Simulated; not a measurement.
Run report: YbPb, phonon calculation (part 1 of 2)

YbPb (P4/mmm, 2 atoms in the cell), computed with DFT PBEsol, scalar-relativistic, plane waves, PAW, no spin polarisation.

It belongs to a series of runs on one base structure; here: electron-phonon coupling, resistivity and closed forms of Tc. Figures and captions count atoms from 1; the log counts them from 0 in places.

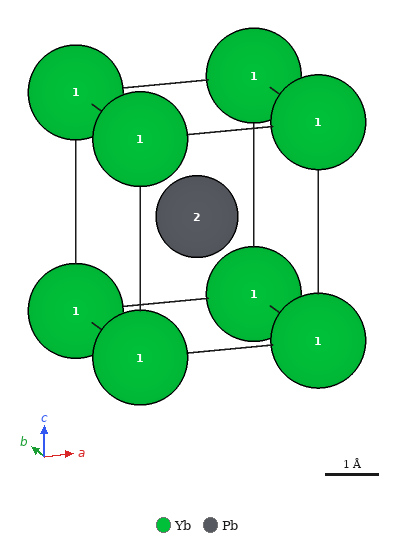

*The input geometry (spheres-only view of the cell of the calculation, seen slightly off an axis; atoms are numbered from 1 in the order of the input).*

## Input file
```yaml
crystal:
  lattice:
    - [3.5848266848, 0.0, 0.0]
    - [0.0, 3.5848266848, 0.0]
    - [0.0, 0.0, 4.2842830593]
  atoms:
    - { symbol: Yb, position: [0.0, 0.0, 0.0] }
    - { symbol: Pb, position: [0.5, 0.5, 0.5] }
basis:
  ecutwfc: 420
  ecutrho_ratio: 4
kpoints:
  mp_grid: { grid: [10, 10, 8] }
hamiltonian:
  xc: pbesol
scf:
  occupations: { method: methfessel_paxton, width: 0.2 }
output: {}
phonons:
  supercell: [2, 2, 2]
  qpath:
    path:
      - [[0.0, 0.0, 0.0], [0.0, 0.5, 0.0], [0.5, 0.5, 0.0], [0.0, 0.0, 0.0], [0.0, 0.0, 0.5], [0.0, 0.5, 0.5], [0.5, 0.5, 0.5], [0.0, 0.0, 0.5]]
      - [[0.0, 0.5, 0.0], [0.0, 0.5, 0.5]]
      - [[0.5, 0.5, 0.0], [0.5, 0.5, 0.5]]
    npoints: 6
  electrical_resistivity: { mesh: [20, 20, 16], temperatures: [50, 100, 200, 300, 500] }
  superconductivity: { mesh: [20, 20, 16], eliashberg_equations: false }
```

Hardware: 8 threads of Arm Neoverse V1, 24 GiB of memory available, shared host.

Run as:
```bash
dft run input.yaml --threads 8 --pin off --max-ram 15360MiB --backend cpu --events-out ev --progress --plain --runs-dir out
```

## Output
```
Engine: dft, aarch64-unknown-linux-gnu
Pseudopotentials: kind: paw
Pseudopotential: Yb, paw, valence charge 24, recommended cutoff 420 eV (normal), Yb.paw
Pseudopotential: Pb, paw, valence charge 14, recommended cutoff 420 eV (normal), Pb.paw
Functional definition: PBEsol
  exchange = pbesol_x
  correlation = pbesol_c
Crystal: 16 atoms, lattice volume = 440.458 Å³
Basis set: ecut = 420 eV, 8625 PW (Γ), exchange–correlation on 96×96×120 points (8 copies of the dense FFT grid, shifted against one another)
Bands: 184, of which v1, the nominal top of the filled ones, is band 152 counted from 1 (151 counted from 0)
Symmetry: 128 space group operations
k-points: 18 of 100
Non-local potential: Yb, projectors of the file, l = 0: 3, l = 1: 2, l = 2: 2, l = 3: 3
Non-local potential: Pb, projectors of the file, l = 0: 2, l = 1: 2, l = 2: 2, l = 3: 2
PAW form: soft (Blöchl's): semilocal exchange-correlation on the pseudo side does not see the compensation charge
PAW frozen core: Yb, regenerated for the run's functional, and the local potential with it (the file was generated under x = pbe(κ = 0.804, μ = 0.2195149727645171), c = pbe(β = 0.06672455060314922))
PAW frozen core: Pb, regenerated for the run's functional, and the local potential with it (the file was generated under x = pbe(κ = 0.804, μ = 0.2195149727645171), c = pbe(β = 0.06672455060314922))
PAW one-centre angular grid: Yb, 590 points (default); XC on 64 Gauss nodes
PAW one-centre angular grid: Pb, 590 points (default); XC on 64 Gauss nodes
Initial density: handed on by an earlier stage of this run
Initial wavefunctions: those handed on with the density
Functional: x = pbesol(κ = 0.804, μ = 0.12345679012345678), c = pbesol(β = 0.046)
SCF iter   1: F=—  HF=-203459.741400 eV  |F-HF|=—  |Δ(HF+E_count)|=         —  Δρ=1.06e-7  dr2=3.36e-11  ethr=1.00e-12  ⟨swp⟩=3.0  Hψ=8339  notcnv=0
preconditioner: auto → Kerker (q_TF=auto, 2.565 Å⁻¹)  [metal: Δε(μ)=0.006 eV  Ē_g=11.969 eV  σ=0.200 eV  W_gap=0.02  n_scr=126 (ndim 8)  ℏωp=30.0 eV  f_vac=0.000  D(μ)=69.76/eV (n_scr^D=1150)]
SCF iter   2: F=—  HF=-203459.741400 eV  |F-HF|=—  |Δ(HF+E_count)|=  8.73e-11  S|Δr|=    0.00e0  Δρ=2.21e-7  dr2=6.02e-11  ethr=1.00e-12  ⟨swp⟩=4.8  Hψ=12622  notcnv=0  recentre
SCF iter   3: F=-203459.741400 eV  HF=-203459.741400 eV  |F-HF|=2.91e-11  |Δ(HF+E_count)|=  2.91e-11  S|Δr|=    0.00e0  Δρ=5.03e-8  dr2=1.29e-11  ethr=1.00e-12  ⟨swp⟩=4.2  Hψ=11565  notcnv=0
SCF 1 converged in 3 iterations: F = -203459.741400 eV  dr2 = 1.29e-11
  greatest PAW one-centre occupation: 0.996 electrons in one spin orbital (limit 2), on the Yb atom at site 14 (counted from 0), in its partial waves of l = 0
Crystal: 2 atoms, lattice volume = 55.057 Å³
Basis set: ecut = 420 eV, 1067 PW (Γ), exchange–correlation on 48×48×60 points (8 copies of the dense FFT grid, shifted against one another)
Bands: 23, of which v1, the nominal top of the filled ones, is band 19 counted from 1 (18 counted from 0)
Symmetry: 16 space group operations
k-points: 105 of 800
Initial density: read from a saved state, or passed on in memory by an earlier SCF of this step, an earlier step, the calling program or the single point that the run made first
Initial wavefunctions: pseudopotential atomic-orbital guess
iter 1 solved again at ethr=1.23e-7 eV; its pass at ethr=3.10e-3 eV (dr2=4.69e-5 eV) is discarded
SCF iter   1: F=—  HF=-25432.467688 eV  |F-HF|=—  |Δ(HF+E_count)|=         —  Δρ=2.85e-6  dr2=2.69e-9  ethr=1.23e-7  ⟨swp⟩=4.5  Hψ=19814  notcnv=0
eigensolver tolerance schedule: the retry pair's looser diagonalisation over-reported the residual by 17461.50 of it (diagonalisation noise at 2.28 of the residual, at the tolerance the schedule requests for it); recorded, not acted on — ethr = c·dr2/N_el stays at c = 1.0e-1
preconditioner: auto → Kerker (q_TF=auto, 2.565 Å⁻¹)  [metal: Δε(μ)=0.006 eV  Ē_g=11.976 eV  σ=0.200 eV  W_gap=0.02  n_scr=18 (ndim 8)  ℏωp=30.0 eV  f_vac=0.000  D(μ)=8.72/eV (n_scr^D=138)]
SCF iter   2: F=-25432.467675 eV  HF=-25432.467675 eV  |F-HF|=7.23e-9  |Δ(HF+E_count)|=   1.30e-5  S|Δr|=    0.00e0  Δρ=3.09e-6  dr2=2.28e-9  ethr=7.07e-12  ⟨swp⟩=8.4  Hψ=13266  notcnv=0
SCF 2 converged in 2 iterations: F = -25432.467675 eV  dr2 = 2.28e-9
  greatest PAW one-centre occupation: 0.996 electrons in one spin orbital (limit 2), on the Yb atom at site 0 (counted from 0), in its partial waves of l = 0
phonons: the bands overlap, so this run is a metal and interpolates without the dipole-dipole term. If the crystal is really an insulator or semiconductor, its LO-TO splitting is missing
Symmetry: 2 space group operations
k-points: 33 of 100 (time reversal used)
iter 1 solved again at ethr=6.55e-9 eV; its pass at ethr=3.10e-3 eV (dr2=1.99e-5 eV) is discarded
SCF iter   1: F=—  HF=-203459.741500 eV  |F-HF|=—  |Δ(HF+E_count)|=         —  Δρ=5.40e-5  dr2=2.64e-5  ethr=6.55e-9  ⟨swp⟩=3.1  Hψ=26730  notcnv=0  defer=34
SCF iter   2: F=—  HF=-203459.741391 eV  |F-HF|=—  |Δ(HF+E_count)|=   1.08e-4  S|Δr|=    0.00e0  Δρ=1.87e-5  dr2=6.59e-6  ethr=6.55e-9  ⟨swp⟩=2.4  Hψ=9861  notcnv=0  defer=34
SCF iter   3: F=—  HF=-203459.741390 eV  |F-HF|=—  |Δ(HF+E_count)|=   8.88e-7  S|Δr|=    0.00e0  Δρ=1.17e-5  dr2=1.42e-6  ethr=2.17e-9  ⟨swp⟩=2.5  Hψ=9774  notcnv=0  defer=34
SCF iter   4: F=—  HF=-203459.741390 eV  |F-HF|=—  |Δ(HF+E_count)|=   1.39e-7  S|Δr|=    0.00e0  Δρ=2.42e-5  dr2=7.99e-7  ethr=4.68e-10  ⟨swp⟩=2.0  Hψ=9910  notcnv=0  defer=34
SCF iter   5: F=—  HF=-203459.741390 eV  |F-HF|=—  |Δ(HF+E_count)|=   4.35e-7  S|Δr|=    0.00e0  Δρ=3.52e-6  dr2=7.88e-8  ethr=2.63e-10  ⟨swp⟩=1.6  Hψ=7104  notcnv=0  defer=34
SCF iter   6: F=—  HF=-203459.741390 eV  |F-HF|=—  |Δ(HF+E_count)|=   1.67e-8  S|Δr|=    0.00e0  Δρ=4.89e-6  dr2=3.40e-8  ethr=2.59e-11  ⟨swp⟩=2.0  Hψ=9943  notcnv=0  defer=34
SCF iter   7: F=—  HF=-203459.741390 eV  |F-HF|=—  |Δ(HF+E_count)|=   1.49e-8  S|Δr|=    0.00e0  Δρ=1.70e-6  dr2=6.27e-9  ethr=1.12e-11  ⟨swp⟩=2.4  Hψ=9010  notcnv=0  defer=34
SCF iter   8: F=—  HF=-203459.741390 eV  |F-HF|=—  |Δ(HF+E_count)|=   1.54e-9  S|Δr|=    0.00e0  Δρ=7.44e-7  dr2=1.59e-9  ethr=2.06e-12  ⟨swp⟩=1.6  Hψ=6369  notcnv=0  defer=34
SCF iter   9: F=—  HF=-203459.741390 eV  |F-HF|=—  |Δ(HF+E_count)|=  1.46e-10  S|Δr|=    0.00e0  Δρ=4.94e-7  dr2=7.57e-10  ethr=1.00e-12  ⟨swp⟩=1.3  Hψ=5412  notcnv=0  defer=34
SCF iter  10: F=—  HF=-203459.741390 eV  |F-HF|=—  |Δ(HF+E_count)|=  8.73e-11  S|Δr|=    0.00e0  Δρ=1.95e-7  dr2=1.67e-10  ethr=1.00e-12  ⟨swp⟩=1.1  Hψ=5382  notcnv=0  defer=34
SCF iter  11: F=—  HF=-203459.741390 eV  |F-HF|=—  |Δ(HF+E_count)|=  8.73e-11  S|Δr|=    0.00e0  Δρ=2.12e-7  dr2=8.58e-11  ethr=1.00e-12  ⟨swp⟩=1.1  Hψ=5390  notcnv=0  defer=34
SCF iter  12: F=—  HF=-203459.741390 eV  |F-HF|=—  |Δ(HF+E_count)|=  1.16e-10  S|Δr|=    0.00e0  Δρ=5.04e-8  dr2=1.40e-11  ethr=1.00e-12  ⟨swp⟩=1.3  Hψ=5428  notcnv=0  defer=34
SCF iter  13: F=—  HF=-203459.741390 eV  |F-HF|=—  |Δ(HF+E_count)|=  2.91e-11  S|Δr|=    0.00e0  Δρ=6.02e-8  dr2=7.00e-12  ethr=1.00e-12  ⟨swp⟩=7.6  Hψ=37073  notcnv=0
SCF iter  14: F=-203459.741390 eV  HF=-203459.741390 eV  |F-HF|=1.16e-10  |Δ(HF+E_count)|=  2.91e-11  S|Δr|=    0.00e0  Δρ=3.49e-8  dr2=4.08e-12  ethr=1.00e-12  ⟨swp⟩=6.1  Hψ=31240  notcnv=0
SCF 3 converged in 14 iterations: F = -203459.741390 eV  dr2 = 4.08e-12
iter 1 solved again at ethr=6.29e-8 eV; its pass at ethr=3.10e-3 eV (dr2=1.91e-4 eV) is discarded
SCF iter   1: F=—  HF=-203459.741250 eV  |F-HF|=—  |Δ(HF+E_count)|=         —  Δρ=1.65e-4  dr2=1.94e-4  ethr=6.29e-8  ⟨swp⟩=3.0  Hψ=20915  notcnv=0  defer=34
SCF iter   2: F=—  HF=-203459.741255 eV  |F-HF|=—  |Δ(HF+E_count)|=   5.37e-6  S|Δr|=    0.00e0  Δρ=1.16e-4  dr2=9.72e-5  ethr=6.29e-8  ⟨swp⟩=1.0  Hψ=5378  notcnv=0  defer=34
SCF iter   3: F=—  HF=-203459.741137 eV  |F-HF|=—  |Δ(HF+E_count)|=   1.18e-4  S|Δr|=    0.00e0  Δρ=6.65e-5  dr2=9.34e-6  ethr=3.20e-8  ⟨swp⟩=1.2  Hψ=5387  notcnv=0  defer=34
SCF iter   4: F=—  HF=-203459.741389 eV  |F-HF|=—  |Δ(HF+E_count)|=   2.52e-4  S|Δr|=    0.00e0  Δρ=3.24e-5  dr2=1.55e-6  ethr=3.07e-9  ⟨swp⟩=2.2  Hψ=9891  notcnv=0  defer=34
SCF iter   5: F=—  HF=-203459.741388 eV  |F-HF|=—  |Δ(HF+E_count)|=   6.69e-7  S|Δr|=    0.00e0  Δρ=1.05e-5  dr2=2.02e-7  ethr=5.10e-10  ⟨swp⟩=1.2  Hψ=5738  notcnv=0  defer=34
SCF iter   6: F=—  HF=-203459.741388 eV  |F-HF|=—  |Δ(HF+E_count)|=   7.33e-8  S|Δr|=    0.00e0  Δρ=3.31e-6  dr2=4.15e-8  ethr=6.63e-11  ⟨swp⟩=2.2  Hψ=8670  notcnv=0  defer=34
SCF iter   7: F=—  HF=-203459.741388 eV  |F-HF|=—  |Δ(HF+E_count)|=   5.12e-9  S|Δr|=    0.00e0  Δρ=1.41e-6  dr2=1.41e-8  ethr=1.36e-11  ⟨swp⟩=1.8  Hψ=7290  notcnv=0  defer=34
SCF iter   8: F=—  HF=-203459.741388 eV  |F-HF|=—  |Δ(HF+E_count)|=  7.28e-10  S|Δr|=    0.00e0  Δρ=1.94e-6  dr2=6.71e-9  ethr=4.65e-12  ⟨swp⟩=2.4  Hψ=9463  notcnv=0  defer=34
SCF iter   9: F=—  HF=-203459.741388 eV  |F-HF|=—  |Δ(HF+E_count)|=   3.06e-9  S|Δr|=    0.00e0  Δρ=3.97e-7  dr2=8.83e-10  ethr=2.21e-12  ⟨swp⟩=1.9  Hψ=7939  notcnv=0  defer=34
SCF iter  10: F=—  HF=-203459.741388 eV  |F-HF|=—  |Δ(HF+E_count)|=  2.91e-11  S|Δr|=    0.00e0  Δρ=4.61e-7  dr2=5.10e-10  ethr=1.00e-12  ⟨swp⟩=1.3  Hψ=5868  notcnv=0  defer=34
SCF iter  11: F=—  HF=-203459.741388 eV  |F-HF|=—  |Δ(HF+E_count)|=  8.73e-11  S|Δr|=    0.00e0  Δρ=3.77e-7  dr2=4.78e-10  ethr=1.00e-12  ⟨swp⟩=1.2  Hψ=5414  notcnv=0  defer=34
SCF iter  12: F=—  HF=-203459.741388 eV  |F-HF|=—  |Δ(HF+E_count)|=  5.82e-11  S|Δr|=    0.00e0  Δρ=2.45e-7  dr2=2.86e-10  ethr=1.00e-12  ⟨swp⟩=1.3  Hψ=5395  notcnv=0  defer=34
SCF iter  13: F=—  HF=-203459.741388 eV  |F-HF|=—  |Δ(HF+E_count)|=  2.91e-11  S|Δr|=    0.00e0  Δρ=1.47e-7  dr2=8.77e-11  ethr=1.00e-12  ⟨swp⟩=1.4  Hψ=5499  notcnv=0  defer=34
SCF iter  14: F=—  HF=-203459.741388 eV  |F-HF|=—  |Δ(HF+E_count)|=  5.82e-11  S|Δr|=    0.00e0  Δρ=1.02e-7  dr2=1.62e-11  ethr=1.00e-12  ⟨swp⟩=1.5  Hψ=5478  notcnv=0  defer=34
SCF iter  15: F=—  HF=-203459.741388 eV  |F-HF|=—  |Δ(HF+E_count)|=  5.82e-11  S|Δr|=    0.00e0  Δρ=4.73e-8  dr2=6.38e-12  ethr=1.00e-12  ⟨swp⟩=7.6  Hψ=35655  notcnv=0
SCF iter  16: F=-203459.741388 eV  HF=-203459.741388 eV  |F-HF|=2.91e-11  |Δ(HF+E_count)|=  2.91e-11  S|Δr|=    0.00e0  Δρ=3.01e-8  dr2=3.39e-12  ethr=1.00e-12  ⟨swp⟩=5.9  Hψ=29668  notcnv=0
SCF 4 converged in 16 iterations: F = -203459.741388 eV  dr2 = 3.39e-12
Initial density: superposition of atomic densities (chi_scale 0.1, normalization cell)
SCF iter   1: F=—  HF=-25432.507595 eV  |F-HF|=—  |Δ(HF+E_count)|=         —  Δρ=2.66e-2  dr2=3.42e-1  ethr=3.10e-3  ⟨swp⟩=5.2  Hψ=10110  notcnv=0
preconditioner: auto → Kerker (q_TF=auto, 2.565 Å⁻¹)  [metal: Δε(μ)=0.013 eV  Ē_g=11.865 eV  σ=0.200 eV  W_gap=0.05  n_scr=18 (ndim 8)  ℏωp=30.0 eV  f_vac=0.000  D(μ)=5.65/eV (n_scr^D=80)]
SCF iter   2: F=—  HF=-25432.466321 eV  |F-HF|=—  |Δ(HF+E_count)|=   4.13e-2  S|Δr|=    0.00e0  Δρ=1.34e-2  dr2=8.13e-2  ethr=9.00e-4  ⟨swp⟩=2.3  Hψ=4793  notcnv=0
SCF iter   3: F=—  HF=-25432.476842 eV  |F-HF|=—  |Δ(HF+E_count)|=   1.05e-2  S|Δr|=    0.00e0  Δρ=8.04e-3  dr2=1.62e-2  ethr=2.14e-4  ⟨swp⟩=2.2  Hψ=3989  notcnv=0
SCF iter   4: F=—  HF=-25432.480120 eV  |F-HF|=—  |Δ(HF+E_count)|=   3.28e-3  S|Δr|=    0.00e0  Δρ=9.64e-3  dr2=1.84e-2  ethr=4.26e-5  ⟨swp⟩=2.0  Hψ=4391  notcnv=0
SCF iter   5: F=—  HF=-25432.469026 eV  |F-HF|=—  |Δ(HF+E_count)|=   1.11e-2  S|Δr|=    0.00e0  Δρ=3.81e-3  dr2=5.60e-3  ethr=4.26e-5  ⟨swp⟩=1.8  Hψ=3103  notcnv=0
SCF iter   6: F=—  HF=-25432.467830 eV  |F-HF|=—  |Δ(HF+E_count)|=   1.20e-3  S|Δr|=    0.00e0  Δρ=1.61e-3  dr2=1.15e-3  ethr=1.47e-5  ⟨swp⟩=1.0  Hψ=3044  notcnv=0
SCF iter   7: F=—  HF=-25432.467706 eV  |F-HF|=—  |Δ(HF+E_count)|=   1.25e-4  S|Δr|=    0.00e0  Δρ=6.66e-4  dr2=2.90e-4  ethr=3.04e-6  ⟨swp⟩=2.5  Hψ=4069  notcnv=0
SCF iter   8: F=—  HF=-25432.467739 eV  |F-HF|=—  |Δ(HF+E_count)|=   3.31e-5  S|Δr|=    0.00e0  Δρ=8.18e-4  dr2=3.34e-4  ethr=7.64e-7  ⟨swp⟩=2.3  Hψ=3737  notcnv=0
SCF iter   9: F=—  HF=-25432.467698 eV  |F-HF|=—  |Δ(HF+E_count)|=   4.09e-5  S|Δr|=    0.00e0  Δρ=3.71e-4  dr2=7.19e-5  ethr=7.64e-7  ⟨swp⟩=1.1  Hψ=2422  notcnv=0
SCF iter  10: F=—  HF=-25432.467674 eV  |F-HF|=—  |Δ(HF+E_count)|=   2.33e-5  S|Δr|=    0.00e0  Δρ=7.09e-5  dr2=1.86e-6  ethr=1.89e-7  ⟨swp⟩=1.2  Hψ=2458  notcnv=0
SCF iter  11: F=—  HF=-25432.467675 eV  |F-HF|=—  |Δ(HF+E_count)|=   6.75e-7  S|Δr|=    0.00e0  Δρ=4.29e-5  dr2=4.06e-7  ethr=4.89e-9  ⟨swp⟩=2.0  Hψ=4024  notcnv=0
SCF iter  12: F=—  HF=-25432.467675 eV  |F-HF|=—  |Δ(HF+E_count)|=   1.36e-7  S|Δr|=    0.00e0  Δρ=9.42e-6  dr2=1.37e-8  ethr=1.07e-9  ⟨swp⟩=2.1  Hψ=3725  notcnv=0
SCF iter  13: F=—  HF=-25432.467675 eV  |F-HF|=—  |Δ(HF+E_count)|=   9.91e-9  S|Δr|=    0.00e0  Δρ=2.83e-6  dr2=2.46e-9  ethr=3.60e-11  ⟨swp⟩=2.0  Hψ=4082  notcnv=0
SCF iter  14: F=—  HF=-25432.467675 eV  |F-HF|=—  |Δ(HF+E_count)|=  2.55e-11  S|Δr|=    0.00e0  Δρ=1.38e-6  dr2=5.73e-10  ethr=6.47e-12  ⟨swp⟩=1.9  Hψ=3298  notcnv=0
SCF iter  15: F=—  HF=-25432.467675 eV  |F-HF|=—  |Δ(HF+E_count)|=  1.31e-10  S|Δr|=    0.00e0  Δρ=5.62e-7  dr2=1.38e-10  ethr=1.51e-12  ⟨swp⟩=1.1  Hψ=2436  notcnv=0
SCF iter  16: F=-25432.467675 eV  HF=-25432.467675 eV  |F-HF|=2.91e-11  |Δ(HF+E_count)|=    0.00e0  S|Δr|=    0.00e0  Δρ=1.79e-7  dr2=8.86e-12  ethr=1.00e-12  ⟨swp⟩=3.2  Hψ=6777  notcnv=0
SCF 5 converged in 16 iterations: F = -25432.467675 eV  dr2 = 8.86e-12
NSCF: frozen V_eff on 594 k-points
SCF converged after 3 iterations
Stability not checked: this state was not tested for a lower state beside it, because cold or Methfessel-Paxton smearing, or corrected tetrahedra, fill the levels in a way that the test cannot read (fill_not_monotonic; see scf.lower_state_search)
Free energy (F): -203459.741400 eV
Harris-Foulkes:  -203459.741400 eV  (|F-HF|=2.91e-11)
Internal energy: -203460.621473 eV  (E = F + TS)
E sigma→0 (E₀):  -203459.961418 eV
Entropy (-TS):   0.880073 eV (55.005 meV/atom)
Fermi energy:    13.116293 eV
--- Per-component energies (eV) ---
  E_band       = 469.901780
  E_kinetic    = 5193.875659
  E_local      = -55778.386314  (includes V_loc(G=0)·N_el)
  E_nonlocal   = 7247.724661
  E_hartree    = 24157.089633
  E_xc         = -3055.703648
  E_vxc        = -2695.754009  (∫ρ·V_xc dr)
  E_paw        = -139965.038245  (= ΣΔE_a)
  E_vpaw       = -1811.737938  (= ΣTr[D̂ρ^β])
  E_aug_tail   = 0.000402  (compensation charges beyond the density's cutoff)
  E_ewald      = -41269.714105
  E_core_change = 9.530485  (= ΣΔE_core)
  E_smearing   = 0.880073  (= −TS)
  E_closure    = -0.000000  (closes the sum)
  Σ components = -203459.741400   (vs F -203459.741400, Δ=0.00e0)
--- Forces (eV/Å), atoms counted from 1 ---
  atom   1  Yb     0.00000000     0.00000000     0.00000000
  atom   2  Pb    -0.00000000    -0.00000000     0.00000000
  atom   3  Yb     0.00000000    -0.00000000     0.00000000
  atom   4  Pb     0.00000000     0.00000000     0.00000000
  atom   5  Yb     0.00000000    -0.00000000     0.00000000
  atom   6  Pb    -0.00000000     0.00000000     0.00000000
  atom   7  Yb     0.00000000    -0.00000000    -0.00000000
  atom   8  Pb    -0.00000000     0.00000000     0.00000000
  atom   9  Yb     0.00000000     0.00000000     0.00000000
  atom  10  Pb    -0.00000000     0.00000000     0.00000000
  atom  11  Yb     0.00000000     0.00000000    -0.00000000
  atom  12  Pb    -0.00000000     0.00000000    -0.00000000
  atom  13  Yb     0.00000000    -0.00000000     0.00000000
  atom  14  Pb     0.00000000     0.00000000     0.00000000
  atom  15  Yb     0.00000000    -0.00000000     0.00000000
  atom  16  Pb    -0.00000000     0.00000000     0.00000000
  max |Σ_I F_I| component: 4.37e-28 eV/Å
--- Band table (eV; the first three rows and the last of 18) ---
```

Cost: the PBEsol phonon run behind this needed 9.9 min of wall time on 8 threads of Arm Neoverse V1. The machine was shared with other jobs. The program was a development build.
